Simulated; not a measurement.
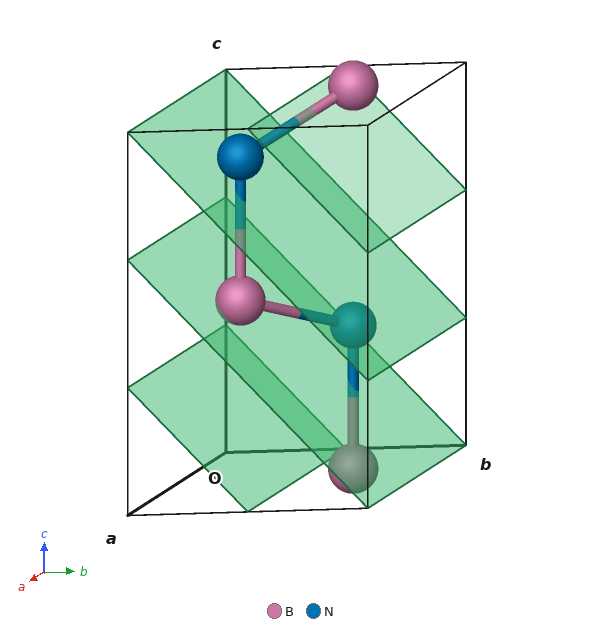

Crystal: BN, coordinates from a relaxation with DFT, PBEsol, plane waves, PAW; the starting structure was generated, so it need not be a known form of this composition. Every member of one family of equally spaced planes, hx + ky + lz = a whole number, that cuts the unit cell is shaded (one member passes through the origin O, touching the cell only at an edge or corner). Symmetry computed with spglib at a tolerance of 0.002 Å; standard conventional cell.

a = 2.541 Å, b = 2.541 Å, c = 4.203 Å, α = 90.00°, β = 90.00°, γ = 120.00°.

### What are the Miller indices?

(0 2 3), in four indices (0 2 −2 3); the opposite sign names the same planes. The member next to the origin meets the axes a never, b at 1/2, c at 1/3.

### What is the spacing?

d = 0.865 Å.

### Which atoms of the cell lie in these planes (within 0.03 Å)?

No atom.

Timing: a run of the PBEsol relaxation behind this (4 atoms in its input) took 9.1 s (wall time) on 2 threads of Intel Xeon Platinum 8375C (Ice Lake), with a peak memory of 0.36 GiB. The host was shared with other jobs. The program was a development build.
